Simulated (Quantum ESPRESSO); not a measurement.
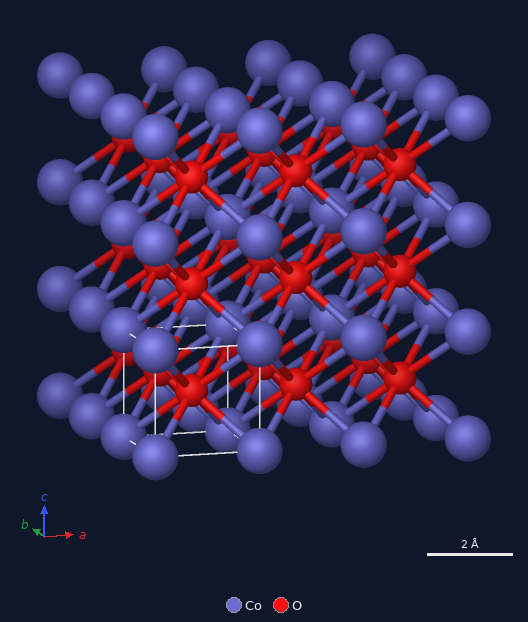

Figure 1. The input geometry (ball-and-stick view of the cell of the calculation, repeated 3 × 3 × 3, seen at an oblique angle). An atom can appear more than once, as a periodic image. Near neighbours in the periodic cell (some may lie outside the picture): Co has 8 O at 2.23 Å; O has 8 Co at 2.23 Å.

Single-point calculation, with input and output: CoO (part 1 of 2)

The run: single-point calculation of CoO (Pm-3m, 2 atoms in the cell). Method and program: Kohn-Sham DFT of a periodic cell, PBEsol, DFT+U, SPMS 1.0 PBE, spin-polarised (Quantum ESPRESSO 7.5).

The structure was built on a prototype by a generator; it need not be a known phase.

**The program's output**
```
This program is part of the open-source Quantum ESPRESSO suite
     for quantum simulation of materials; please cite
         "P. Giannozzi et al., J. Phys.:Condens. Matter 21 395502 (2009);
         "P. Giannozzi et al., J. Phys.:Condens. Matter 29 465901 (2017);
         "P. Giannozzi et al., J. Chem. Phys. 152 154105 (2020);
          URL
     in publications or presentations arising from this work. More details at

     IMPORTANT: XC functional enforced from input :
     Exchange-correlation= PBESOL
                           (   1   4  10   8   0   0   0)
     Any further DFT definition will be discarded
     Please, verify this is what you really want

     Message from routine setup:
     using ibrav=0 with symmetry is DISCOURAGED, use correct ibrav instead

     K-points division:     npool     =       2
     Subspace diagonalization in iterative solution of the eigenvalue problem:
     a serial algorithm will be used

     G-vector sticks info
     --------------------
     sticks:   dense  smooth     PW     G-vecs:    dense   smooth      PW
     Sum         665     665    193                12893    12893    2103

     Using Slab Decomposition

     bravais-lattice index     =            0
     lattice parameter (alat)  =       4.8576  a.u.
     unit-cell volume          =     114.6206 (a.u.)^3
     number of atoms/cell      =            2
     number of atomic types    =            2
     number of electrons       =        23.00
     number of Kohn-Sham states=           21
     kinetic-energy cutoff     =      88.0000  Ry
     charge density cutoff     =     352.0000  Ry
     scf convergence threshold =      8.0E-08
     mixing beta               =       0.7000
     number of iterations used =           20  plain     mixing
     Exchange-correlation= PBESOL
                           (   1   4  10   8   0   0   0)
     Hubbard projectors: atomic
     Hubbard parameters of DFT+U (Dudarev formulation) in eV:
     U(Co-3d) =  2.0000

     Internal variables: lda_plus_u =T, lda_plus_u_kind = 0

     Internal variables: orbital_resolved =F, hub_pot_fix =F, apply_U = F

     celldm(1)=   4.857591  celldm(2)=   0.000000  celldm(3)=   0.000000
     celldm(4)=   0.000000  celldm(5)=   0.000000  celldm(6)=   0.000000

     crystal axes: (cart. coord. in units of alat)
               a(1) = (   1.000000   0.000000   0.000000 )
               a(2) = (   0.000000   1.000000   0.000000 )
               a(3) = (   0.000000   0.000000   1.000000 )

     reciprocal axes: (cart. coord. in units 2 pi/alat)
               b(1) = (  1.000000  0.000000  0.000000 )
               b(2) = (  0.000000  1.000000  0.000000 )
               b(3) = (  0.000000  0.000000  1.000000 )

     PseudoPot. # 1 for Co read from file:
     27_Co_17_1.6_2.2_pbe_n_v1.0.upf
     Pseudo is Norm-conserving + core correction, Zval = 17.0
     Generated using ONCVPSP code by D. R. Hamann
     Using radial grid of 1394 points,  6 beta functions with:
                l(1) =   0
                l(2) =   0
                l(3) =   1
                l(4) =   1
                l(5) =   2
                l(6) =   2

     PseudoPot. # 2 for O  read from file:
     08_O_6_1.2_1.4_pbe_n_v1.0.upf
     Pseudo is Norm-conserving + core correction, Zval =  6.0
     Generated using ONCVPSP code by D. R. Hamann
     Using radial grid of  934 points,  5 beta functions with:
                l(1) =   0
                l(2) =   0
                l(3) =   1
                l(4) =   1
                l(5) =   2

     atomic species   valence    mass     pseudopotential
     Co               17.00    58.93320     Co( 1.00)
     O                 6.00    15.99900     O ( 1.00)

     Starting magnetic structure
     atomic species   magnetization
     Co              0.176
     O               0.000

     48 Sym. Ops., with inversion, found

   Cartesian axes

     site n.     atom                  positions (alat units)
         1        Co     tau(   1) = (   0.0000000   0.0000000   0.0000000  )
         2        O      tau(   2) = (   0.5000000   0.5000000   0.5000000  )

     number of k points=    20  Gaussian smearing, width (Ry)=  0.0037
                       cart. coord. in units 2pi/alat
        k(    1) = (   0.0000000   0.0000000   0.0000000), wk =   0.0029155
        k(    2) = (   0.0000000   0.0000000   0.1428571), wk =   0.0174927
        k(    3) = (   0.0000000   0.0000000   0.2857143), wk =   0.0174927
        k(    4) = (   0.0000000   0.0000000   0.4285714), wk =   0.0174927
        k(    5) = (   0.0000000   0.1428571   0.1428571), wk =   0.0349854
        k(    6) = (   0.0000000   0.1428571   0.2857143), wk =   0.0699708
        k(    7) = (   0.0000000   0.1428571   0.4285714), wk =   0.0699708
        k(    8) = (   0.0000000   0.2857143   0.2857143), wk =   0.0349854
        k(    9) = (   0.0000000   0.2857143   0.4285714), wk =   0.0699708
        k(   10) = (   0.0000000   0.4285714   0.4285714), wk =   0.0349854
        k(   11) = (   0.1428571   0.1428571   0.1428571), wk =   0.0233236
        k(   12) = (   0.1428571   0.1428571   0.2857143), wk =   0.0699708
        k(   13) = (   0.1428571   0.1428571   0.4285714), wk =   0.0699708
        k(   14) = (   0.1428571   0.2857143   0.2857143), wk =   0.0699708
        k(   15) = (   0.1428571   0.2857143   0.4285714), wk =   0.1399417
        k(   16) = (   0.1428571   0.4285714   0.4285714), wk =   0.0699708
        k(   17) = (   0.2857143   0.2857143   0.2857143), wk =   0.0233236
        k(   18) = (   0.2857143   0.2857143   0.4285714), wk =   0.0699708
        k(   19) = (   0.2857143   0.4285714   0.4285714), wk =   0.0699708
        k(   20) = (   0.4285714   0.4285714   0.4285714), wk =   0.0233236

     Dense  grid:    12893 G-vectors     FFT dimensions: (  30,  30,  30)

     Generating pointlists ...
     new r_m :   0.3572 (alat units)  1.7353 (a.u.) for type    1
     new r_m :   0.3572 (alat units)  1.7353 (a.u.) for type    2

     Initial potential from superposition of free atoms

     starting charge      22.9997, renormalised to      23.0000

     STARTING HUBBARD OCCUPATIONS:

     =================== HUBBARD OCCUPATIONS ===================
     ------------------------ ATOM    1 ------------------------
     Tr[ns(  1)] (up, down, total) =   5.00000  2.00000  7.00000
     Atomic magnetic moment for atom   1 =   3.00000
     SPIN  1
     eigenvalues:
       1.000  1.000  1.000  1.000  1.000
     eigenvectors (columns):
       1.000  0.000  0.000  0.000  0.000
       0.000  1.000  0.000  0.000  0.000
       0.000  0.000  1.000  0.000  0.000
       0.000  0.000  0.000  1.000  0.000
       0.000  0.000  0.000  0.000  1.000
     occupation matrix ns (before diag.):
       1.000  0.000  0.000  0.000  0.000
       0.000  1.000  0.000  0.000  0.000
       0.000  0.000  1.000  0.000  0.000
       0.000  0.000  0.000  1.000  0.000
       0.000  0.000  0.000  0.000  1.000
     SPIN  2
     eigenvalues:
       0.400  0.400  0.400  0.400  0.400
     eigenvectors (columns):
       1.000  0.000  0.000  0.000  0.000
       0.000  1.000  0.000  0.000  0.000
       0.000  0.000  1.000  0.000  0.000
       0.000  0.000  0.000  1.000  0.000
       0.000  0.000  0.000  0.000  1.000
     occupation matrix ns (before diag.):
       0.400  0.000  0.000  0.000  0.000
       0.000  0.400  0.000  0.000  0.000
       0.000  0.000  0.400  0.000  0.000
       0.000  0.000  0.000  0.400  0.000
       0.000  0.000  0.000  0.000  0.400

     Number of occupied Hubbard levels =    7.0000

     Atomic wfc used for Hubbard projectors are NOT orthogonalized

     Starting wfcs are   14 randomized atomic wfcs +    7 random wfcs

     Self-consistent Calculation

     iteration #  1     ecut=    88.00 Ry     beta= 0.70
     Davidson diagonalization with overlap
     ethr =  1.00E-02,  avg # of iterations =  4.8

     =================== HUBBARD OCCUPATIONS ===================
     ------------------------ ATOM    1 ------------------------
     Tr[ns(  1)] (up, down, total) =   4.98123  2.48829  7.46953
     Atomic magnetic moment for atom   1 =   2.49294
     SPIN  1
     eigenvalues:
       0.993  0.993  0.998  0.998  0.998
     eigenvectors (columns):
       0.010  1.000 -0.000  0.000 -0.000
       0.000  0.000  0.226 -0.956 -0.184
       0.000  0.000  0.642  0.289 -0.710
      -1.000  0.010  0.000 -0.000  0.000
      -0.000 -0.000 -0.732 -0.043 -0.680
     occupation matrix ns (before diag.):
       0.993 -0.000 -0.000  0.000  0.000
      -0.000  0.998 -0.000  0.000  0.000
      -0.000 -0.000  0.998  0.000  0.000
       0.000  0.000  0.000  0.993 -0.000
       0.000  0.000  0.000 -0.000  0.998
     SPIN  2
     eigenvalues:
       0.380  0.380  0.380  0.674  0.674
     eigenvectors (columns):
      -0.000 -0.000 -0.000 -0.233 -0.972
      -0.220  0.257 -0.941 -0.000  0.000
      -0.613  0.714  0.338 -0.000  0.000
       0.000  0.000  0.000 -0.972  0.233
       0.759  0.651  0.000  0.000 -0.000
     occupation matrix ns (before diag.):
       0.674 -0.000 -0.000 -0.000  0.000
      -0.000  0.380 -0.000  0.000  0.000
      -0.000 -0.000  0.380  0.000  0.000
      -0.000  0.000  0.000  0.674 -0.000
       0.000  0.000  0.000 -0.000  0.380

     Number of occupied Hubbard levels =    7.4695

     Threshold (ethr) on eigenvalues was too large:
     Diagonalizing with lowered threshold

     Davidson diagonalization with overlap
     ethr =  9.00E-04,  avg # of iterations =  1.3

     total energy              =    -315.50539850 Ry
     estimated scf accuracy    <       0.20675223 Ry

     total magnetization       =     3.00 Bohr mag/cell
     absolute magnetization    =     3.00 Bohr mag/cell

     iteration #  2     ecut=    88.00 Ry     beta= 0.70
     Davidson diagonalization with overlap
     ethr =  8.99E-04,  avg # of iterations =  2.1

     total energy              =    -315.24907741 Ry
     estimated scf accuracy    <       3.16907244 Ry

     total magnetization       =     0.81 Bohr mag/cell
     absolute magnetization    =     0.86 Bohr mag/cell

     iteration #  3     ecut=    88.00 Ry     beta= 0.70
     Davidson diagonalization with overlap
     ethr =  8.99E-04,  avg # of iterations =  2.1

     total energy              =    -315.61376977 Ry
     estimated scf accuracy    <       0.04561878 Ry

     total magnetization       =     3.00 Bohr mag/cell
     absolute magnetization    =     3.00 Bohr mag/cell

     iteration #  4     ecut=    88.00 Ry     beta= 0.70
     Davidson diagonalization with overlap
     ethr =  1.98E-04,  avg # of iterations =  1.2

     total energy              =    -315.61818566 Ry
     estimated scf accuracy    <       0.01793835 Ry

     total magnetization       =     3.00 Bohr mag/cell
     absolute magnetization    =     3.01 Bohr mag/cell

     iteration #  5     ecut=    88.00 Ry     beta= 0.70
     Davidson diagonalization with overlap
     ethr =  7.80E-05,  avg # of iterations =  1.1

     total energy              =    -315.60635963 Ry
     estimated scf accuracy    <       0.01254531 Ry

     total magnetization       =     3.00 Bohr mag/cell
     absolute magnetization    =     3.02 Bohr mag/cell

     iteration #  6     ecut=    88.00 Ry     beta= 0.70
     Davidson diagonalization with overlap
     ethr =  5.45E-05,  avg # of iterations =  1.0

     total energy              =    -315.54756516 Ry
     estimated scf accuracy    <       0.00718316 Ry

     total magnetization       =     3.00 Bohr mag/cell
     absolute magnetization    =     3.01 Bohr mag/cell

     iteration #  7     ecut=    88.00 Ry     beta= 0.70
     Davidson diagonalization with overlap
     ethr =  3.12E-05,  avg # of iterations =  2.0

     total energy              =    -315.33991019 Ry
     estimated scf accuracy    <       0.01767618 Ry

     total magnetization       =     3.00 Bohr mag/cell
     absolute magnetization    =     3.03 Bohr mag/cell

     iteration #  8     ecut=    88.00 Ry     beta= 0.70
     Davidson diagonalization with overlap
     ethr =  3.12E-05,  avg # of iterations =  2.0

     total energy              =    -315.61980772 Ry
     estimated scf accuracy    <       0.04824676 Ry

     total magnetization       =     3.00 Bohr mag/cell
     absolute magnetization    =     3.01 Bohr mag/cell

     iteration #  9     ecut=    88.00 Ry     beta= 0.70
     Davidson diagonalization with overlap
     ethr =  3.12E-05,  avg # of iterations =  1.0

     total energy              =    -315.62641603 Ry
     estimated scf accuracy    <       0.01591449 Ry

     total magnetization       =     3.00 Bohr mag/cell
     absolute magnetization    =     3.01 Bohr mag/cell

     iteration # 10     ecut=    88.00 Ry     beta= 0.70
     Davidson diagonalization with overlap
     ethr =  3.12E-05,  avg # of iterations =  2.0

     total energy              =    -315.63179142 Ry
     estimated scf accuracy    <       0.00248468 Ry

     total magnetization       =     3.00 Bohr mag/cell
     absolute magnetization    =     3.02 Bohr mag/cell

     iteration # 11     ecut=    88.00 Ry     beta= 0.70
     Davidson diagonalization with overlap
     ethr =  1.08E-05,  avg # of iterations =  1.0

     total energy              =    -315.63209591 Ry
     estimated scf accuracy    <       0.00020577 Ry

     total magnetization       =     3.00 Bohr mag/cell
     absolute magnetization    =     3.01 Bohr mag/cell

     iteration # 12     ecut=    88.00 Ry     beta= 0.70
     Davidson diagonalization with overlap
     ethr =  8.95E-07,  avg # of iterations =  1.9

     total energy              =    -315.63216821 Ry
     estimated scf accuracy    <       0.00004166 Ry

     total magnetization       =     3.00 Bohr mag/cell
     absolute magnetization    =     3.01 Bohr mag/cell

     iteration # 13     ecut=    88.00 Ry     beta= 0.70
     Davidson diagonalization with overlap
     ethr =  1.81E-07,  avg # of iterations =  1.0

     total energy              =    -315.63217181 Ry
     estimated scf accuracy    <       0.00000098 Ry

     total magnetization       =     3.00 Bohr mag/cell
     absolute magnetization    =     3.01 Bohr mag/cell

     iteration # 14     ecut=    88.00 Ry     beta= 0.70
     Davidson diagonalization with overlap
     ethr =  4.27E-09,  avg # of iterations =  2.0

     total energy              =    -315.63216978 Ry
     estimated scf accuracy    <       0.00000516 Ry

     total magnetization       =     3.00 Bohr mag/cell
     absolute magnetization    =     3.01 Bohr mag/cell

     iteration # 15     ecut=    88.00 Ry     beta= 0.70
     Davidson diagonalization with overlap
     ethr =  4.27E-09,  avg # of iterations =  2.0

     total energy              =    -315.63217584 Ry
     estimated scf accuracy    <       0.00000510 Ry

     total magnetization       =     3.00 Bohr mag/cell
     absolute magnetization    =     3.01 Bohr mag/cell

     iteration # 16     ecut=    88.00 Ry     beta= 0.70
     Davidson diagonalization with overlap
     ethr =  4.27E-09,  avg # of iterations =  2.0

     Magnetic moment per site  (integrated on atomic sphere of radius R)
     atom   1 (R=0.357)  charge= 14.8362  magn=  2.5112
     atom   2 (R=0.357)  charge=  5.9549  magn=  0.3980

     End of self-consistent calculation

     =================== HUBBARD OCCUPATIONS ===================
     ------------------------ ATOM    1 ------------------------
     Tr[ns(  1)] (up, down, total) =   4.98324  2.60513  7.58836
     Atomic magnetic moment for atom   1 =   2.37811
     SPIN  1
     eigenvalues:
       0.994  0.994  0.999  0.999  0.999
     eigenvectors (columns):
       0.093 -0.996 -0.000 -0.000 -0.000
       0.000 -0.000  0.212 -0.103  0.972
       0.000 -0.000  0.635 -0.741 -0.217
      -0.996 -0.093  0.000  0.000  0.000
      -0.000  0.000 -0.743 -0.663  0.092
     occupation matrix ns (before diag.):
       0.994 -0.000 -0.000  0.000  0.000
      -0.000  0.999 -0.000  0.000  0.000
      -0.000 -0.000  0.999  0.000  0.000
       0.000  0.000  0.000  0.994 -0.000
       0.000  0.000  0.000 -0.000  0.999
     SPIN  2
     eigenvalues:
       0.219  0.219  0.219  0.974  0.974
     eigenvectors (columns):
      -0.000  0.000 -0.000  0.041 -0.999
      -0.233  0.972 -0.027 -0.000  0.000
      -0.624 -0.128  0.771 -0.000 -0.000
       0.000 -0.000  0.000 -0.999 -0.041
       0.746  0.197  0.636  0.000 -0.000
     occupation matrix ns (before diag.):
       0.974 -0.000  0.000  0.000  0.000
      -0.000  0.219 -0.000  0.000  0.000
       0.000 -0.000  0.219  0.000  0.000
       0.000  0.000  0.000  0.974 -0.000
       0.000  0.000  0.000 -0.000  0.219

     Number of occupied Hubbard levels =    7.5884

 ------ SPIN UP ------------

          k = 0.0000 0.0000 0.0000 (  1575 PWs)   bands (ev):

   -79.3578 -42.9541 -42.9541 -42.9541  -3.3018  11.8979  11.8979  13.4510
    13.4510  13.4510  14.5560  14.5560  14.5560  18.3412  32.9648  32.9648
    37.8769  37.8769  37.8769  49.2602  49.2603

          k = 0.0000 0.0000 0.1429 (  1607 PWs)   bands (ev):

   -79.3559 -42.9778 -42.9522 -42.9522  -3.0712  11.4273  11.9742  12.8216
    12.8216  13.4674  13.9267  15.2510  15.2510  19.5565  31.8617  33.0498
    37.4581  37.4581  39.0779  45.6965  47.2650

          k = 0.0000 0.0000 0.2857 (  1598 PWs)   bands (ev):

   -79.3537 -43.0291 -42.9479 -42.9479  -2.4918   9.5983  12.0604  12.0604
    12.1493  13.5045  14.3723  16.1788  16.1788  21.4116  29.2969  33.2898
    36.3343  36.3343  42.1240  42.3273  46.6366

          k = 0.0000 0.0000 0.4286 (  1602 PWs)   bands (ev):

   -79.3539 -43.0688 -42.9444 -42.9444  -1.9366   8.1066  11.6256  11.6256
    12.2936  13.5344  15.1370  16.7690  16.7690  23.2125  26.5839  33.5632
    35.3580  35.3580  40.0918  46.6135  47.0705

          k = 0.0000 0.1429 0.1429 (  1604 PWs)   bands (ev):

   -79.3537 -42.9760 -42.9755 -42.9504  -2.8623  11.3812  11.6286  12.5483
    12.6403  13.3262  14.3487  14.6658  15.6162  20.6010  31.8102  32.2683
    36.5633  37.3175  40.4394  44.1321  45.8164

          k = 0.0000 0.1429 0.2857 (  1596 PWs)   bands (ev):

   -79.3507 -43.0270 -42.9712 -42.9461  -2.3395   9.8126  11.6203  12.1503
    12.4841  13.3212  14.3901  15.3141  16.2176  22.2574  29.3337  32.3995
    35.6369  36.7205  42.4758  43.6463  44.9778

          k = 0.0000 0.1429 0.4286 (  1595 PWs)   bands (ev):

   -79.3501 -43.0666 -42.9674 -42.9425  -1.8445   8.4813  11.4602  11.7962
    12.4775  13.3805  15.0798  15.7583  16.6089  23.9929  26.4099  32.9401
    34.5355  36.0442  42.0581  45.2007  45.3235

          k = 0.0000 0.2857 0.2857 (  1604 PWs)   bands (ev):
```

Cost: the PBEsol+U single point behind this (2 atoms in its input) took 17 s of wall time on 2 MPI ranks of Arm Neoverse V2. The host was shared, so the time is rough.
